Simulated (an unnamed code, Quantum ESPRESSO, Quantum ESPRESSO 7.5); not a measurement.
# Nb chain with a N atom on top of one atom: ballistic transmission

Aim: the zero-bias transmission with pwcond for this junction: Nb chain with a N atom on top of one atom.

Program: Quantum ESPRESSO 7.5. Level of theory: plane-wave DFT, PBEsol, GBRV ultrasoft pseudopotentials (cross-check by the unnamed code with PAW datasets). Results are calculated unless marked as measured.

## (1) The structure

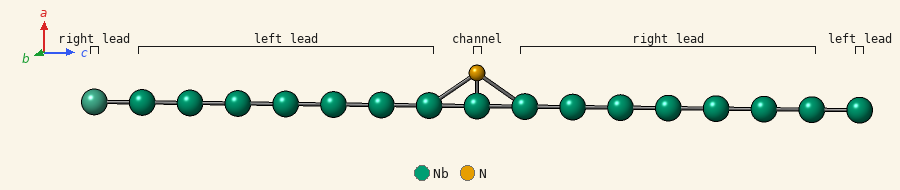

The starting structure, seen from the side, with the c axis across the page (niobium teal, nitrogen orange). Some periodic images of atoms are drawn too.

The cell holds 16 atoms: 15 Nb and 1 N. Its edges and angles: a = 7.500 Å, b = 7.500 Å, c = 35.250 Å, α = 90.0°, β = 90.0°, γ = 90.0°. Regions: left lead, 7 atoms (7 Nb); channel, 2 atoms (1 Nb and 1 N); right lead, 7 atoms (7 Nb). Vacuum lies along a and b. The structure is stacked along c, and the current runs across the ab planes.

## (2) SCF with pw.x

One periodic cell holds a stretch of lead, the junction and more lead; the atoms stay as built.

scf.in reads:

```
&control
  prefix = 'scf'
  outdir = './out'
  pseudo_dir = './pseudo'
  calculation = 'scf'
  tprnfor = .true.
/
&system
  ibrav = 0
  nat = 16
  ntyp = 2
  ecutwfc = 34
  ecutrho = 170
  occupations = 'smearing'
  smearing = 'mv'
  degauss = 0.01
/
&electrons
  conv_thr = 1e-07
  mixing_beta = 0.25
  electron_maxstep = 120
  mixing_mode = 'local-TF'
/
ATOMIC_SPECIES
  Nb  92.9064  nb_pbesol_v1.uspp.F.UPF
  N   14.0070  n_pbesol_v1.2.uspp.F.UPF
CELL_PARAMETERS angstrom
  7.50000000000000 0.00000000000000 0.00000000000000
  0.00000000000000 7.50000000000000 0.00000000000000
  0.00000000000000 0.00000000000000 35.25000000000000
ATOMIC_POSITIONS crystal
  Nb  0.500000000000 0.500000000000 0.000000000000
  Nb  0.500000000000 0.500000000000 0.066666666667
  Nb  0.500000000000 0.500000000000 0.133333333333
  Nb  0.500000000000 0.500000000000 0.200000000000
  Nb  0.500000000000 0.500000000000 0.266666666667
  Nb  0.500000000000 0.500000000000 0.333333333333
  Nb  0.500000000000 0.500000000000 0.400000000000
  Nb  0.500000000000 0.500000000000 0.466666666667
  N   0.714053333000 0.500000000000 0.466666666667
  Nb  0.500000000000 0.500000000000 0.533333333333
  Nb  0.500000000000 0.500000000000 0.600000000000
  Nb  0.500000000000 0.500000000000 0.666666666667
  Nb  0.500000000000 0.500000000000 0.733333333333
  Nb  0.500000000000 0.500000000000 0.800000000000
  Nb  0.500000000000 0.500000000000 0.866666666667
  Nb  0.500000000000 0.500000000000 0.933333333333
K_POINTS automatic
  1 1 3 0 0 0
```

On the command line:

```bash
$ OMP_NUM_THREADS=1 mpirun -n 4 pw.x -nk 1 -in scf.in > scf.out
```

Output:

```text
Program PWSCF v.7.5 starts
[citation notice left out]

     Parallel version (MPI & OpenMP), running on       4 processor cores
     Number of MPI processes:                 4
     Threads/MPI process:                     1

     MPI processes distributed on     1 nodes
[...]
Current dimensions of program PWSCF are:
     Max number of different atomic species (ntypx) = 10
     Max number of k-points (npk) =  40000
     Max angular momentum in pseudopotentials (lmaxx) =  4
     Message from routine setup:
     using ibrav=0 with symmetry is DISCOURAGED, use correct ibrav instead

     R & G space division:  proc/nbgrp/npool/nimage =       4
     Subspace diagonalization in iterative solution of the eigenvalue problem:
     a serial algorithm will be used

     Parallelization info
     --------------------
     sticks:   dense  smooth     PW     G-vecs:    dense   smooth      PW
     Min         677     544    138               125205    89602   11398
     Max         678     545    139               125230    89619   11409
     Sum        2709    2177    553               500849   358439   45613

     Using Slab Decomposition

     bravais-lattice index     =            0
     lattice parameter (alat)  =      14.1729  a.u.
     unit-cell volume          =   13380.6820 (a.u.)^3
     number of atoms/cell      =           16
     number of atomic types    =            2
     number of electrons       =       200.00
     number of Kohn-Sham states=          120
     kinetic-energy cutoff     =      34.0000  Ry
     charge density cutoff     =     170.0000  Ry
     scf convergence threshold =      1.0E-07
     mixing beta               =       0.2500
     number of iterations used =            8  local-TF  mixing
     Exchange-correlation= SLA  PW   PSX  PSC
                           (   1   4  10   8   0   0   0)

     celldm(1)=  14.172946  celldm(2)=   0.000000  celldm(3)=   0.000000
     celldm(4)=   0.000000  celldm(5)=   0.000000  celldm(6)=   0.000000

     crystal axes: (cart. coord. in units of alat)
               a(1) = (   1.000000   0.000000   0.000000 )
               a(2) = (   0.000000   1.000000   0.000000 )
               a(3) = (   0.000000   0.000000   4.700000 )

     reciprocal axes: (cart. coord. in units 2 pi/alat)
               b(1) = (  1.000000  0.000000  0.000000 )
               b(2) = (  0.000000  1.000000  0.000000 )
               b(3) = (  0.000000  0.000000  0.212766 )

     PseudoPot. # 1 for Nb read from file:
     ./pseudo/nb_pbesol_v1.uspp.F.UPF
     Pseudo is Ultrasoft + core correction, Zval = 13.0
     Generated by new atomic code, or converted to UPF format
     Using radial grid of  887 points,  6 beta functions with:
                l(1) =   0
                l(2) =   0
                l(3) =   1
                l(4) =   1
                l(5) =   2
                l(6) =   2
     Q(r) pseudized with  6 coefficients,  rinner =    1.000   1.000   1.000
                                                       1.000   1.000

     PseudoPot. # 2 for N  read from file:
     ./pseudo/n_pbesol_v1.2.uspp.F.UPF
     Pseudo is Ultrasoft + core correction, Zval =  5.0
     Generated by new atomic code, or converted to UPF format
     Using radial grid of  729 points,  4 beta functions with:
                l(1) =   0
                l(2) =   0
                l(3) =   1
                l(4) =   1
     Q(r) pseudized with  8 coefficients,  rinner =    0.900   0.900   0.900

     atomic species   valence    mass     pseudopotential
     Nb               13.00    92.90640     Nb( 1.00)
     N                 5.00    14.00700     N ( 1.00)

      2 Sym. Ops. (no inversion) found

   Cartesian axes

     site n.     atom                  positions (alat units)
         1        Nb     tau(   1) = (   0.5000000   0.5000000   0.0000000  )
         2        Nb     tau(   2) = (   0.5000000   0.5000000   0.3133333  )
         3        Nb     tau(   3) = (   0.5000000   0.5000000   0.6266667  )
         4        Nb     tau(   4) = (   0.5000000   0.5000000   0.9400000  )
         5        Nb     tau(   5) = (   0.5000000   0.5000000   1.2533333  )
         6        Nb     tau(   6) = (   0.5000000   0.5000000   1.5666667  )
         7        Nb     tau(   7) = (   0.5000000   0.5000000   1.8800000  )
         8        Nb     tau(   8) = (   0.5000000   0.5000000   2.1933333  )
         9        N      tau(   9) = (   0.7140533   0.5000000   2.1933333  )
        10        Nb     tau(  10) = (   0.5000000   0.5000000   2.5066667  )
        11        Nb     tau(  11) = (   0.5000000   0.5000000   2.8200000  )
        12        Nb     tau(  12) = (   0.5000000   0.5000000   3.1333333  )
        13        Nb     tau(  13) = (   0.5000000   0.5000000   3.4466667  )
        14        Nb     tau(  14) = (   0.5000000   0.5000000   3.7600000  )
        15        Nb     tau(  15) = (   0.5000000   0.5000000   4.0733333  )
        16        Nb     tau(  16) = (   0.5000000   0.5000000   4.3866667  )

     number of k points=     2  Marzari-Vanderbilt smearing, width (Ry)=  0.0100
                       cart. coord. in units 2pi/alat
        k(    1) = (   0.0000000   0.0000000   0.0000000), wk =   0.6666667
        k(    2) = (   0.0000000   0.0000000   0.0709220), wk =   1.3333333

     Dense  grid:   500849 G-vectors     FFT dimensions: (  60,  60, 288)

     Smooth grid:   358439 G-vectors     FFT dimensions: (  54,  54, 250)

     Estimated max dynamical RAM per process >     623.05 MB

     Estimated total dynamical RAM >       2.43 GB

     Check: negative core charge=   -0.000002

     Initial potential from superposition of free atoms

     starting charge     199.9627, renormalised to     200.0000

     negative rho (up, down):  1.134E-02 0.000E+00
     Starting wfcs are  199 randomized atomic wfcs

     total cpu time spent up to now is        4.7 secs

     per-process dynamical memory:   165.9 Mb

     Self-consistent Calculation

     iteration #  1     ecut=    34.00 Ry     beta= 0.25
     Davidson diagonalization with overlap
     ethr =  1.00E-02,  avg # of iterations =  2.0

     negative rho (up, down):  8.366E-03 0.000E+00

     total cpu time spent up to now is       13.0 secs

     total energy              =   -1784.16911142 Ry
     estimated scf accuracy    <       3.28331880 Ry

     iteration #  2     ecut=    34.00 Ry     beta= 0.25
[...]
negative rho (up, down):  4.772E-03 0.000E+00

[...]
total energy              =   -1783.86241665 Ry
     estimated scf accuracy    <       2.22308898 Ry

[...]
total energy              =   -1783.79146541 Ry
     estimated scf accuracy    <       0.00132081 Ry

     iteration # 12     ecut=    34.00 Ry     beta= 0.25
[...]
negative rho (up, down):  6.988E-03 0.000E+00

[...]
total energy              =   -1783.79155317 Ry
     estimated scf accuracy    <       0.00029822 Ry

     iteration # 13     ecut=    34.00 Ry     beta= 0.25
[...]
negative rho (up, down):  7.489E-03 0.000E+00

[...]
total energy              =   -1783.79158347 Ry
     estimated scf accuracy    <       0.00009993 Ry

     iteration # 14     ecut=    34.00 Ry     beta= 0.25
[...]
negative rho (up, down):  8.140E-03 0.000E+00

[...]
total energy              =   -1783.79159928 Ry
     estimated scf accuracy    <       0.00004040 Ry

     iteration # 15     ecut=    34.00 Ry     beta= 0.25
[...]
negative rho (up, down):  8.957E-03 0.000E+00

[...]
total energy              =   -1783.79160996 Ry
     estimated scf accuracy    <       0.00002074 Ry

     iteration # 16     ecut=    34.00 Ry     beta= 0.25
[...]
negative rho (up, down):  9.456E-03 0.000E+00

[...]
total energy              =   -1783.79161336 Ry
     estimated scf accuracy    <       0.00000774 Ry

     iteration # 17     ecut=    34.00 Ry     beta= 0.25
[...]
negative rho (up, down):  9.647E-03 0.000E+00

[...]
total energy              =   -1783.79161373 Ry
     estimated scf accuracy    <       0.00000497 Ry

     iteration # 18     ecut=    34.00 Ry     beta= 0.25
[...]
negative rho (up, down):  9.767E-03 0.000E+00

[...]
total energy              =   -1783.79161388 Ry
     estimated scf accuracy    <       0.00000328 Ry

     iteration # 19     ecut=    34.00 Ry     beta= 0.25
[...]
negative rho (up, down):  9.766E-03 0.000E+00

[...]
total energy              =   -1783.79161390 Ry
     estimated scf accuracy    <       0.00000100 Ry

     iteration # 20     ecut=    34.00 Ry     beta= 0.25
[...]
negative rho (up, down):  9.813E-03 0.000E+00

[...]
total energy              =   -1783.79161397 Ry
     estimated scf accuracy    <       0.00000056 Ry

     iteration # 21     ecut=    34.00 Ry     beta= 0.25
[...]
negative rho (up, down):  9.804E-03 0.000E+00

[...]
total energy              =   -1783.79161400 Ry
     estimated scf accuracy    <       0.00000018 Ry

     iteration # 22     ecut=    34.00 Ry     beta= 0.25
[...]
negative rho (up, down):  9.776E-03 0.000E+00

[...]
total energy              =   -1783.79161402 Ry
     estimated scf accuracy    <       0.00000011 Ry

     iteration # 23     ecut=    34.00 Ry     beta= 0.25
[...]
negative rho (up, down):  9.741E-03 0.000E+00

[...]
End of self-consistent calculation

          k = 0.0000 0.0000 0.0000 ( 44827 PWs)   bands (ev):

   -56.2722 -56.2253 -56.2009 -56.1572 -56.1055 -56.0189 -55.9436 -55.8515
   -55.7737 -55.6786 -55.6011 -55.5317 -55.4965 -55.4677 -55.2274 -33.9142
   -33.9041 -33.6105 -33.6072 -33.0721 -33.0183 -32.6562 -32.4169 -32.3626
   -32.3394 -32.3343 -32.3084 -32.2962 -32.2811 -32.2665 -32.2608 -32.2444
   -32.2210 -32.2179 -32.1696 -32.1505 -32.0951 -32.0903 -32.0337 -32.0260
   -31.9681 -31.9628 -31.8996 -31.8960 -31.8309 -31.8286 -31.7818 -31.7794
   -31.7540 -31.7518 -31.7428 -31.7349 -31.4855 -31.3943 -31.2752 -30.6777
   -30.6321 -30.1001 -30.0818 -29.8831 -13.1289  -5.4619  -4.4277  -4.3412
    -4.0625  -3.9055  -3.6292  -3.6220  -3.6202  -3.4589  -3.3829  -3.2571
    -3.2501  -3.2300  -2.8633  -2.7004  -2.6193  -2.5652  -2.5554  -2.5370
    -2.5269  -2.4626  -2.3540  -2.1648  -2.0195  -1.9812  -1.6096  -1.6088
    -1.6008  -1.5724  -1.5243  -1.4815  -1.4704  -1.4600  -1.4137  -1.3442
    -1.3080  -1.2619  -1.2039  -1.1176  -1.0749  -1.0422  -0.9207  -0.9043
    -0.8815  -0.8623  -0.8099  -0.7597  -0.6612  -0.6465  -0.5161  -0.4768
    -0.4701  -0.4686  -0.4386  -0.2379  -0.1851  -0.0902   0.0376   0.1147

          k = 0.0000 0.0000 0.0709 ( 44812 PWs)   bands (ev):

   -56.2721 -56.2270 -56.1964 -56.1630 -56.1002 -56.0244 -55.9372 -55.8582
   -55.7675 -55.6839 -55.5962 -55.5366 -55.4930 -55.4688 -55.2274 -33.9436
   -33.8411 -33.7406 -33.4481 -33.2589 -32.8130 -32.6562 -32.5531 -32.4160
   -32.3626 -32.3345 -32.3072 -32.2950 -32.2893 -32.2684 -32.2571 -32.2305
   -32.2192 -32.1649 -32.1527 -32.0992 -32.0874 -32.0311 -32.0291 -32.0097
   -31.9655 -31.9650 -31.9013 -31.8944 -31.8298 -31.8296 -31.7807 -31.7807
   -31.7551 -31.7507 -31.7425 -31.7353 -31.7175 -31.2752 -31.1664 -30.8962
   -30.4352 -30.2446 -29.9774 -29.9063 -13.1289  -5.4619  -4.3992  -4.3412
    -4.1907  -3.7294  -3.6626  -3.6225  -3.5385  -3.4839  -3.4155  -3.3781
    -3.2093  -3.0541  -3.0477  -2.9003  -2.8193  -2.5525  -2.4941  -2.4730
    -2.3244  -2.2536  -2.2080  -2.1238  -2.0670  -1.9437  -1.9294  -1.7360
    -1.5596  -1.5292  -1.5144  -1.4715  -1.4557  -1.4103  -1.3752  -1.3180
    -1.3033  -1.2415  -1.2349  -1.1850  -1.1607  -1.0709  -1.0586  -0.9944
    -0.8879  -0.8823  -0.8437  -0.7130  -0.6611  -0.6264  -0.4783  -0.4319
    -0.3744  -0.2464  -0.1990  -0.1926  -0.1843  -0.1546   0.0007   0.1030

     the Fermi energy is    -1.1487 ev

!    total energy              =   -1783.79161402 Ry
     estimated scf accuracy    <       0.00000003 Ry
     smearing contrib. (-TS)   =       0.00296416 Ry
     internal energy E=F+TS    =   -1783.79457818 Ry

     The total energy is F=E-TS. E is the sum of the following terms:
     one-electron contribution =   -2378.86577227 Ry
     hartree contribution      =    1155.27591569 Ry
     xc contribution           =    -277.13622309 Ry
     ewald contribution        =    -283.06849850 Ry

     convergence has been achieved in  23 iterations

     negative rho (up, down):  9.741E-03 0.000E+00

     Forces acting on atoms (cartesian axes, Ry/au):

     atom    1 type  1   force =     0.00052088    0.00000000   -0.00881384
     atom    2 type  1   force =    -0.00060128    0.00000000    0.01064501
     atom    3 type  1   force =     0.00143083    0.00000000   -0.01411821
     atom    4 type  1   force =    -0.00149900    0.00000000    0.01677253
     atom    5 type  1   force =     0.00205731    0.00000000   -0.01884815
     atom    6 type  1   force =    -0.00382530    0.00000000    0.03885237
     atom    7 type  1   force =     0.02382313    0.00000000   -0.12360839
     atom    8 type  1   force =    -0.29255323    0.00000000    0.00003150
     atom    9 type  2   force =     0.24870902    0.00000000    0.00000326
     atom   10 type  1   force =     0.02384409    0.00000000    0.12373193
     atom   11 type  1   force =    -0.00380067    0.00000000   -0.03899472
     atom   12 type  1   force =     0.00205867    0.00000000    0.01864608
     atom   13 type  1   force =    -0.00150492    0.00000000   -0.01663660
     atom   14 type  1   force =     0.00143057    0.00000000    0.01424950
     atom   15 type  1   force =    -0.00061236    0.00000000   -0.01049331
     atom   16 type  1   force =     0.00052228    0.00000000    0.00858104

     Total force =     0.429283     Total SCF correction =     0.000393

[...]
=------------------------------------------------------------------------------=
   JOB DONE.
=------------------------------------------------------------------------------=
```

Run time: 3.3 min. Hardware: 4 MPI ranks of Arm Neoverse V2, shared host; peak memory 2.4 GiB.

Numbers from this step:

| Item | Value |
| --- | --- |
| free energy | -24269.7213 eV |
| Fermi energy | -1.149 eV |

The program's own clock; routines nest. Time by routine:

| routine | wall time (s) | calls |
| --- | --- | --- |
| PWSCF | 198.4 | 1 |
| electrons | 191.6 | 1 |
| c_bands | 135.2 | 23 |
| cegterg | 132.7 | 46 |
| h_psi | 78.31 | 257 |
| fftw | 59.7 | 30192 |
| vloc_psi | 52.46 | 257 |
| sum_band | 29.59 | 23 |
| calbec | 19.11 | 311 |
| mix_rho | 13.63 | 23 |
| h_psi:calbec | 12.66 | 257 |
| add_vuspsi | 12.52 | 257 |
| s_psi | 12.49 | 257 |
| newd | 11.48 | 24 |

The run needed 23 iterations to bring the estimated error under 1e-07 Ry; the largest force on any atom, held or free, is 7.52 eV/Å.

(Part 1 of 4 ends here.)

[Logs are printed without paths, hosts, clocks, repeated set-up lines and the standing remarks that a program may print on its own settings, such as how far it seeks lower states.]

[Hosts, paths, dates, database ids (printed as entryN), source tags and the programs' standing remarks are cut or masked in the printed files.]

[Maps of the electrostatic potential energy from the unnamed code leave out the sawtooth potential of an applied field or a dipole correction, so their vacuum need not be flat; planar profiles and work functions include it.]
